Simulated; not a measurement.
Geometry relaxation, with input and output: ScSi

System: ScSi (Cmcm, 4 atoms in the cell).
Method: DFT PBE, scalar-relativistic, plane waves, PAW, no spin polarisation.

The structure was built on a prototype by a generator; it need not be a known phase. It belongs to a series of runs on one base structure; here: volume × 0.980.

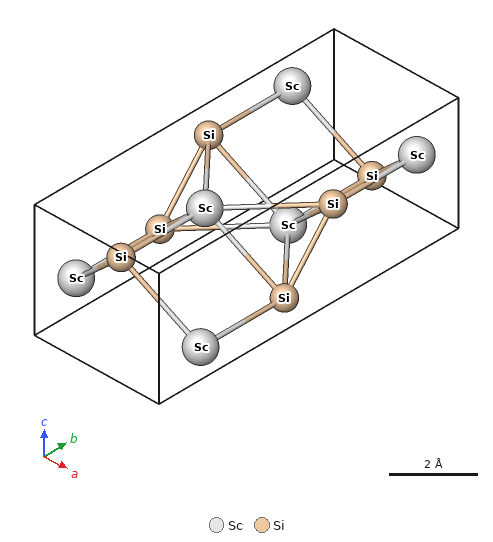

Fig. 1: The structure as given in the input (ball-and-stick view of the cell 2 times as large as that of the calculation, set on its symmetry axes, seen at an oblique angle). An atom can appear more than once, as a periodic image.

Results in brief:

```tsv
quantity	value
outcome	converged
space group (tolerance 0.01 Å)	Cmcm (63)
electrons treated	30
free energy	−5546.5895 eV
Fermi energy	10.671 eV
gap on the k-point mesh	none (metallic)
pressure	2.16 GPa
final volume	71.14 Å³
largest force (length of the vector) at the end	0.007 eV/Å
final cell	a = 5.308 Å, b = 5.308 Å, c = 3.642 Å, α = 90.00°, β = 90.00°, γ = 136.11°
hardware	2 threads of Arm Neoverse V2, 24 GiB of memory available, shared host
wall time	29 s (CPU time 57 s)
peak memory	0.51 GiB
```

Input file:
```yaml
crystal:
  lattice:
    - [1.9851125536, -4.9225111154, 0.0]
    - [1.9851125536, 4.9225111154, 0.0]
    - [0.0, 0.0, 3.6398342619]
  atoms:
    - { symbol: Sc, position: [0.8610146024, 0.1389853976, 0.25] }
    - { symbol: Sc, position: [0.1389853976, 0.8610146024, 0.75] }
    - { symbol: Si, position: [0.5812921492, 0.4187078508, 0.25] }
    - { symbol: Si, position: [0.4187078508, 0.5812921492, 0.75] }
basis:
  ecutwfc: 420
  ecutrho_ratio: 4
kpoints:
  mp_grid: { grid: [10, 10, 10] }
hamiltonian:
  xc: pbe
scf:
  occupations: { method: gaussian, width: 0.05 }
output:
  forces: true
  stress: true
  eigenvalues: true
relax:
  f_tol: 0.01
  max_steps: 40
  cell: { stress_tol: 0.1, fix: [volume] }
```

Run as:
```bash
dft run input.yaml --threads 2 --pin off --max-ram 2662MiB --backend cpu --events-out ev --progress --plain --runs-dir out
```

Output:
```
Engine: dft, aarch64-unknown-linux-gnu
Pseudopotentials: kind: paw
Pseudopotential: Sc, paw, valence charge 11, recommended cutoff 420 eV (normal), Sc.paw
Pseudopotential: Si, paw, valence charge 4, recommended cutoff 420 eV (normal), Si.paw
Functional definition: PBE
  parameter kappa = 0.804
  parameter beta = 0.06672455060314922
  exchange = pbe_x(kappa = kappa, mu = beta*pi^2/3)
  correlation = pbe_c(beta = beta)
Crystal: 4 atoms, lattice volume = 71.135 Å³
Basis set: ecut = 420 eV, 1387 PW (Γ), exchange–correlation on 72×72×50 points (8 copies of the dense FFT grid, shifted against one another)
Bands: 19, of which v1, the nominal top of the filled ones, is band 15 counted from 1 (14 counted from 0)
Symmetry: 8 space group operations
Space group: Cmcm (ITA 63), of the structure as read, at distance tolerance 4.1e-5 Å
k-points: 186 of 1000
Non-local potential: Sc, projectors of the file, l = 0: 3, l = 1: 2, l = 2: 3, l = 3: 1
Non-local potential: Si, projectors of the file, l = 0: 2, l = 1: 2, l = 2: 2
PAW form: soft (Blöchl's): semilocal exchange-correlation on the pseudo side does not see the compensation charge
PAW one-centre angular grid: Sc, 590 points (default); XC on 64 Gauss nodes
PAW one-centre angular grid: Si, 110 points (default); XC on 64 Gauss nodes
Initial density: superposition of atomic densities (neutral atoms: chi_scale 0, normalization atom), corrected by the library's trained network
Initial wavefunctions: pseudopotential atomic-orbital guess
Functional: x = pbe(κ = 0.804, μ = 0.2195149727645171), c = pbe(β = 0.06672455060314922)
SCF iter   1: F=—  HF=-5546.589540 eV  |F-HF|=—  |Δ(HF+E_count)|=         —  Δρ=2.23e-3  dr2=2.33e-3  ethr=1.77e-3  ⟨swp⟩=5.5  Hψ=18202  notcnv=0
preconditioner: auto → Kerker (q_TF=auto, 2.363 Å⁻¹)  [metal: Δε(μ)=0.015 eV  Ē_g=5.559 eV  σ=0.050 eV  W_gap=0.17  n_scr=12 (ndim 8)  ℏωp=16.5 eV  f_vac=0.000  D(μ)=1.90/eV (n_scr^D=12)]
SCF iter   2: F=—  HF=-5546.589270 eV  |F-HF|=—  |Δ(HF+E_count)|=   2.70e-4  Δρ=1.28e-3  dr2=8.84e-4  ethr=7.77e-6  ⟨swp⟩=1.6  Hψ=5407  notcnv=0  defer=2
SCF iter   3: F=—  HF=-5546.589416 eV  |F-HF|=—  |Δ(HF+E_count)|=   1.46e-4  Δρ=2.13e-4  dr2=3.79e-5  ethr=2.95e-6  ⟨swp⟩=2.6  Hψ=4989  notcnv=0  defer=2
SCF iter   4: F=—  HF=-5546.589410 eV  |F-HF|=—  |Δ(HF+E_count)|=   5.61e-6  Δρ=6.10e-5  dr2=3.00e-6  ethr=1.26e-7  ⟨swp⟩=2.5  Hψ=5056  notcnv=0  defer=2
iter 5 did not close the SCF: its close was put off for the readings that it lacked (scf_convergence_deferred on its scf_iter line)
SCF iter   5: F=-5546.589410 eV  HF=-5546.589410 eV  |F-HF|=3.04e-8  |Δ(HF+E_count)|=   3.73e-8  Δρ=1.15e-5  dr2=8.81e-8  ethr=9.99e-9  ⟨swp⟩=2.0  Hψ=4776  notcnv=0  defer=2
SCF iter   6: F=-5546.589410 eV  HF=-5546.589410 eV  |F-HF|=1.33e-9  |Δ(HF+E_count)|=   2.48e-9  Δρ=3.45e-6  dr2=7.88e-9  ethr=2.94e-10  ⟨swp⟩=2.7  Hψ=13644  notcnv=0
SCF 1 converged in 6 iterations: F = -5546.589410 eV  dr2 = 7.88e-9
  greatest PAW one-centre occupation: 0.998 electrons in one spin orbital (limit 2), on the Sc atom at site 1 (counted from 0), in its partial waves of l = 0
relax step   1: F+E_penalty+E_count = -5546.58941030 eV  Δ(F+E_penalty+E_count) = +0.000e0 eV  max|allowed force component| = 2.406e-2 eV/Å  Δτ_max = 0.0000 Å  P = +2.175 GPa  Ω = 71.135 Å³  fix = [volume]  reactions: volume +2.175 GPa  (6 SCF iters, dr2 threshold 1.00e-7 eV, accepted)
Initial density: handed on by an earlier stage of this run
Initial wavefunctions: those handed on with the density
iter 1 solved again at ethr=4.58e-6 eV; its pass at ethr=3.10e-3 eV (dr2=1.37e-3 eV) is discarded
SCF iter   1: F=—  HF=-5546.589543 eV  |F-HF|=—  |Δ(HF+E_count)|=         —  Δρ=6.91e-4  dr2=1.39e-3  ethr=4.58e-6  ⟨swp⟩=1.2  Hψ=19953  notcnv=0
preconditioner: auto → Kerker (q_TF=auto, 2.363 Å⁻¹)  [metal: Δε(μ)=0.005 eV  Ē_g=5.550 eV  σ=0.050 eV  W_gap=0.06  n_scr=12 (ndim 8)  ℏωp=16.5 eV  f_vac=0.000  D(μ)=2.08/eV (n_scr^D=12)]
SCF iter   2: F=—  HF=-5546.589317 eV  |F-HF|=—  |Δ(HF+E_count)|=   2.25e-4  Δρ=4.47e-4  dr2=6.19e-4  ethr=4.58e-6  ⟨swp⟩=1.0  Hψ=3534  notcnv=0
SCF iter   3: F=—  HF=-5546.589140 eV  |F-HF|=—  |Δ(HF+E_count)|=   1.78e-4  Δρ=7.28e-5  dr2=3.32e-6  ethr=2.06e-6  ⟨swp⟩=2.0  Hψ=4694  notcnv=0
SCF iter   4: F=—  HF=-5546.589136 eV  |F-HF|=—  |Δ(HF+E_count)|=   3.60e-6  Δρ=1.66e-5  dr2=5.57e-7  ethr=1.11e-8  ⟨swp⟩=2.0  Hψ=4839  notcnv=0
SCF iter   5: F=-5546.589136 eV  HF=-5546.589136 eV  |F-HF|=7.40e-9  |Δ(HF+E_count)|=   1.35e-7  Δρ=4.14e-6  dr2=1.15e-8  ethr=1.21e-10  ⟨swp⟩=3.4  Hψ=15347  notcnv=0
SCF 2 converged in 5 iterations: F = -5546.589136 eV  dr2 = 1.15e-8
relax step   2: F+E_penalty+E_count = -5546.58913579 eV  Δ(F+E_penalty+E_count) = +2.745e-4 eV  max|allowed force component| = 5.493e-2 eV/Å  Δτ_max = 0.0089 Å  P = +2.124 GPa  Ω = 71.135 Å³  energy of the carried Pulay correction = -6.378e-18 eV  fix = [volume]  (5 SCF iters, dr2 threshold 3.62e-8 eV, rejected (line search))
iter 1 solved again at ethr=2.12e-6 eV; its pass at ethr=3.10e-3 eV (dr2=6.36e-4 eV) is discarded
SCF iter   1: F=—  HF=-5546.589692 eV  |F-HF|=—  |Δ(HF+E_count)|=         —  Δρ=4.74e-4  dr2=6.43e-4  ethr=2.12e-6  ⟨swp⟩=1.2  Hψ=19879  notcnv=0
preconditioner: auto → Kerker (q_TF=auto, 2.363 Å⁻¹)  [metal: Δε(μ)=0.014 eV  Ē_g=5.554 eV  σ=0.050 eV  W_gap=0.16  n_scr=12 (ndim 8)  ℏωp=16.5 eV  f_vac=0.000  D(μ)=1.93/eV (n_scr^D=12)]
SCF iter   2: F=—  HF=-5546.589587 eV  |F-HF|=—  |Δ(HF+E_count)|=   1.05e-4  Δρ=3.07e-4  dr2=2.88e-4  ethr=2.12e-6  ⟨swp⟩=1.0  Hψ=3534  notcnv=0
SCF iter   3: F=—  HF=-5546.589504 eV  |F-HF|=—  |Δ(HF+E_count)|=   8.36e-5  Δρ=4.99e-5  dr2=1.56e-6  ethr=9.60e-7  ⟨swp⟩=2.0  Hψ=4699  notcnv=0
SCF iter   4: F=—  HF=-5546.589498 eV  |F-HF|=—  |Δ(HF+E_count)|=   5.30e-6  Δρ=1.12e-5  dr2=2.57e-7  ethr=5.20e-9  ⟨swp⟩=2.0  Hψ=4838  notcnv=0
SCF iter   5: F=—  HF=-5546.589498 eV  |F-HF|=—  |Δ(HF+E_count)|=   6.03e-8  Δρ=2.54e-6  dr2=5.26e-9  ethr=8.58e-10  ⟨swp⟩=2.1  Hψ=4809  notcnv=0
SCF iter   6: F=—  HF=-5546.589498 eV  |F-HF|=—  |Δ(HF+E_count)|=  9.68e-10  Δρ=7.72e-7  dr2=3.59e-10  ethr=1.75e-11  ⟨swp⟩=2.0  Hψ=5942  notcnv=0
SCF iter   7: F=-5546.589498 eV  HF=-5546.589498 eV  |F-HF|=3.64e-12  |Δ(HF+E_count)|=  5.46e-11  Δρ=1.72e-7  dr2=2.12e-11  ethr=1.00e-12  ⟨swp⟩=4.0  Hψ=11284  notcnv=0
SCF 3 converged in 7 iterations: F = -5546.589498 eV  dr2 = 2.12e-11
relax step   3: F+E_penalty+E_count = -5546.58949832 eV  Δ(F+E_penalty+E_count) = -8.802e-5 eV  max|allowed force component| = 7.109e-3 eV/Å  Δτ_max = 0.0026 Å  P = +2.156 GPa  Ω = 71.135 Å³  energy of the carried Pulay correction = +3.019e-16 eV  fix = [volume]  reactions: volume +2.156 GPa  (7 SCF iters, accepted)
Initial wavefunctions: pseudopotential atomic-orbital guess (no wavefunctions were taken with the density)
iter 1 solved again at ethr=7.26e-8 eV; its pass at ethr=3.10e-3 eV (dr2=2.18e-5 eV) is discarded
SCF iter   1: F=—  HF=-5546.589505 eV  |F-HF|=—  |Δ(HF+E_count)|=         —  Δρ=2.13e-6  dr2=4.34e-10  ethr=7.26e-8  ⟨swp⟩=3.0  Hψ=26839  notcnv=0
eigensolver tolerance schedule: the retry pair's looser diagonalisation over-reported the residual by 50182.58 of it (diagonalisation noise at an unbounded share of the residual, at the tolerance the schedule requests for it); recorded, not acted on — ethr = c·dr2/N_el stays at c = 1.0e-1
preconditioner: auto → Kerker (q_TF=auto, 2.363 Å⁻¹)  [metal: Δε(μ)=0.013 eV  Ē_g=5.553 eV  σ=0.050 eV  W_gap=0.14  n_scr=12 (ndim 8)  ℏωp=16.5 eV  f_vac=0.000  D(μ)=1.95/eV (n_scr^D=12)]
SCF iter   2: F=—  HF=-5546.589499 eV  |F-HF|=—  |Δ(HF+E_count)|=   6.63e-6  Δρ=1.03e-6  dr2=7.61e-11  ethr=1.00e-12  ⟨swp⟩=4.1  Hψ=18943  notcnv=0
SCF iter   3: F=-5546.589499 eV  HF=-5546.589499 eV  |F-HF|=6.26e-10  |Δ(HF+E_count)|=   1.32e-9  Δρ=5.99e-7  dr2=3.08e-11  ethr=1.00e-12  ⟨swp⟩=2.0  Hψ=10606  notcnv=0
SCF 4 converged in 3 iterations: F = -5546.589499 eV  dr2 = 3.08e-11
relax step   4: F+E_penalty+E_count = -5546.58949861 eV  Δ(F+E_penalty+E_count) = -2.947e-7 eV  max|allowed force component| = 7.103e-3 eV/Å  Δτ_max = 0.0000 Å  P = +2.156 GPa  Ω = 71.135 Å³  fix = [volume]  reactions: volume +2.156 GPa  stress off target by 1.33e-2 GPa on what of the cell is left free  SCF on the basis re-selected at this cell (its energy is not comparable with the rows above)  (3 SCF iters)
```

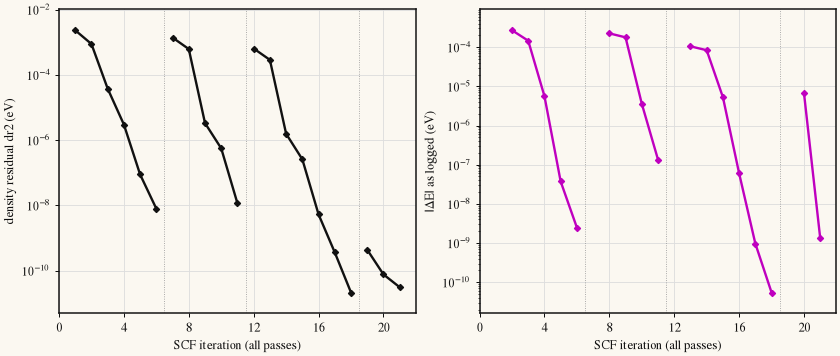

Fig. 2: Convergence of the self-consistent field: density residual dr2 and size of the energy change against the SCF iteration. The dotted lines part the SCF passes of the relaxation: geometry steps, rejected trials and re-solves on a re-selected basis. The passes take 6, 5, 7 and 3 iterations.

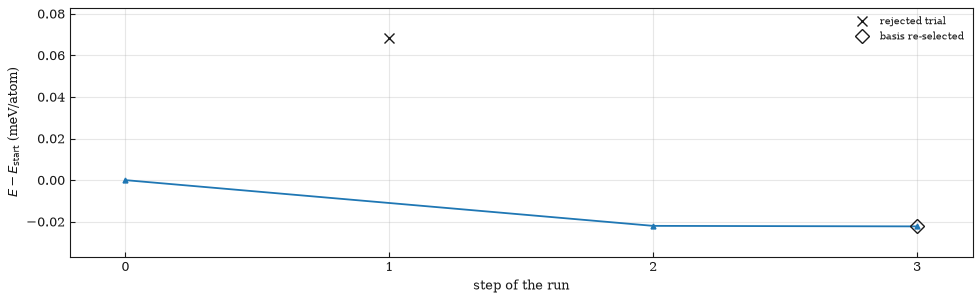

Fig. 3: Progress of the relaxation, step by step (the first geometry is step 0 here and step 1 in the log). The atoms keep their places relative to the cell (all moves are under 0.005 Å). The space group stays Cmcm (No. 63). The energy falls by next to nothing (0.0 meV per atom) in 2 geometry steps. Largest force component: 0.024 eV/Å at the start, 0.0071 eV/Å at the end. The pressure goes from 2.18 to 2.16 GPa. The line search rejected the trial step at point 1 (counted from 0) and went back. A last SCF at the same geometry on a re-selected plane-wave basis shifts the energy by next to nothing (0.0 meV per atom).

```
basis re-selected at this cell: Δ(F+E_penalty+E_count) = -2.947e-7 eV, ΔP = -0.000 GPa vs the last step (what re-selecting the basis moved, of the pressure what is left beyond the Pulay correction that the steps carried, after the strain that the cell walked since its last selection, with what the two solves' SCF thresholds leave and, on support functions, any second-order correction that the steps lacked; it is no measure of the basis error at this ecutwfc). This SCF's stress stands 1.33e-2 GPa from its target on what of the cell is left free (relax.cell.stress_tol is 1.00e-1 GPa) and its largest allowed force component is 7.10e-3 eV/Å (relax.f_tol is 1.00e-2 eV/Å): within both
SCF converged after 3 iterations
Free energy (F): -5546.589499 eV
Harris-Foulkes:  -5546.589499 eV  (|F-HF|=6.26e-10)
Internal energy: -5546.587067 eV  (E = F + TS)
E sigma→0 (E₀):  -5546.588283 eV
Entropy (-TS):   -0.002432 eV (-0.608 meV/atom)
Fermi energy:    10.670866 eV
--- Per-component energies (eV) ---
  E_band       = -265.515352
  E_kinetic    = 609.322759
  E_local      = -1709.013682  (includes V_loc(G=0)·N_el)
  E_nonlocal   = 216.727517
  E_hartree    = 606.019500
  E_xc         = -323.196107
  E_vxc        = -357.421104  (∫ρ·V_xc dr)
  E_paw        = -2936.582603  (= ΣΔE_a)
  E_vpaw       = -237.169864  (= ΣTr[D̂ρ^β])
  E_aug_tail   = 0.000034  (compensation charges beyond the density's cutoff)
  E_ewald      = -2009.864484
  E_smearing   = -0.002432  (= −TS)
  E_closure    = -0.000000  (closes the sum)
  Σ components = -5546.589499   (vs F -5546.589499, Δ=0.00e0)
--- Forces (eV/Å), atoms counted from 1 ---
  atom   1  Sc     0.00000000    -0.00060360    -0.00000000
  atom   2  Sc     0.00000000     0.00060360     0.00000000
  atom   3  Si     0.00000000    -0.00710349     0.00000000
  atom   4  Si     0.00000000     0.00710349     0.00000000
  max |Σ_I F_I| component: 0.00e0 eV/Å
--- Stress (GPa, compression-positive) ---
        2.142766      -0.000000      -0.000000
       -0.000000       2.159145       0.000000
       -0.000000       0.000000       2.166392
  P = ⅓ Tr σ = 2.1561 GPa (21.561 kbar)
--- Band table (eV; the first three rows and the last of 186) ---
  k-point 0: bands = ["-38.4991", "-38.4600", "-17.2625", "-17.1789", "-17.1417", "-17.1373", "-17.0396", "-17.0371", "-0.3668", "4.6936", "7.4027", "8.4184", "9.1197", "9.4802", "10.7048", "11.3489", "12.0797", "12.5822", "12.6071"]
  k-point 1: bands = ["-38.4977", "-38.4605", "-17.2564", "-17.1771", "-17.1430", "-17.1417", "-17.0478", "-17.0443", "-0.2545", "4.7339", "7.4833", "8.0789", "8.4234", "10.2980", "10.6422", "10.9322", "11.9784", "12.6036", "12.9161"]
  k-point 2: bands = ["-38.4936", "-38.4619", "-17.2389", "-17.1720", "-17.1573", "-17.1419", "-17.0765", "-17.0582", "0.0788", "4.7321", "7.0021", "7.7094", "8.4437", "10.2574", "10.3555", "10.7758", "11.9525", "12.6903", "13.0212"]
  k-point 185: bands = ["-38.4741", "-38.4741", "-17.2645", "-17.2645", "-17.1509", "-17.1509", "-17.0525", "-17.0525", "2.5954", "2.5954", "6.3186", "6.3186", "9.2163", "9.2163", "10.5819", "10.5819", "12.0765", "12.0765", "12.9098"]
--- Relaxed structure (3 steps of the walk, 2 accepted, 1 SCFs on fresh bases) ---
  F+E_penalty+E_count = -5546.58949861 eV   max|allowed force component| = 7.103e-3 eV/Å   (the final SCF, on the basis selected at the relaxed cell)
  cell:  # Å, volume = 71.1350 Å³
    - [1.983754301673655, -4.923373703078997, 0.0]
    - [1.983754301673655, 4.923373703078997, 0.0]
    - [0.0, 0.0, 3.6416882662883263]
  atoms:
    - { symbol: Sc, position: [0.8607466465124194, 0.13925335348758044, 0.24999999999999997] }
    - { symbol: Sc, position: [0.13925335348758044, 0.8607466465124194, 0.75] }
    - { symbol: Si, position: [0.5812995051217424, 0.41870049487825745, 0.24999999999999997] }
    - { symbol: Si, position: [0.41870049487825745, 0.5812995051217424, 0.75] }
```

Trajectory as extended XYZ (Å, eV, eV/Å), 4 frames, from step=1 to step=4:
```
4
Lattice="1.9851 -4.9225 0.0000 1.9851 4.9225 0.0000 0.0000 0.0000 3.6398" Properties=species:S:1:pos:R:3:forces:R:3 step=1 energy=-5546.58941 pressure_GPa=2.18
Sc    1.9851   -3.5542    0.9100    0.0000   0.0241   0.0000
Sc    1.9851    3.5542    2.7299    0.0000  -0.0241   0.0000
Si    1.9851   -0.8003    0.9100    0.0000  -0.0207   0.0000
Si    1.9851    0.8003    2.7299    0.0000   0.0207   0.0000
4
Lattice="1.9818 -4.9269 0.0000 1.9818 4.9269 0.0000 0.0000 0.0000 3.6426" Properties=species:S:1:pos:R:3:forces:R:3 step=2 energy=-5546.58914 pressure_GPa=2.12 accepted=F
Sc    1.9818   -3.5485    0.9106    0.0000  -0.0549   0.0000
Sc    1.9818    3.5485    2.7319    0.0000   0.0549   0.0000
Si    1.9818   -0.8005    0.9106    0.0000   0.0104   0.0000
Si    1.9818    0.8005    2.7319    0.0000  -0.0104   0.0000
4
Lattice="1.9838 -4.9234 0.0000 1.9838 4.9234 0.0000 0.0000 0.0000 3.6417" Properties=species:S:1:pos:R:3:forces:R:3 step=3 energy=-5546.58950 pressure_GPa=2.16
Sc    1.9838   -3.5522    0.9104    0.0000  -0.0006   0.0000
Sc    1.9838    3.5522    2.7313    0.0000   0.0006   0.0000
Si    1.9838   -0.8005    0.9104    0.0000  -0.0071   0.0000
Si    1.9838    0.8005    2.7313    0.0000   0.0071   0.0000
4
Lattice="1.9838 -4.9234 0.0000 1.9838 4.9234 0.0000 0.0000 0.0000 3.6417" Properties=species:S:1:pos:R:3:forces:R:3 step=4 energy=-5546.58950 pressure_GPa=2.16
Sc    1.9838   -3.5522    0.9104    0.0000  -0.0006   0.0000
Sc    1.9838    3.5522    2.7313    0.0000   0.0006   0.0000
Si    1.9838   -0.8005    0.9104    0.0000  -0.0071   0.0000
Si    1.9838    0.8005    2.7313    0.0000   0.0071   0.0000
```
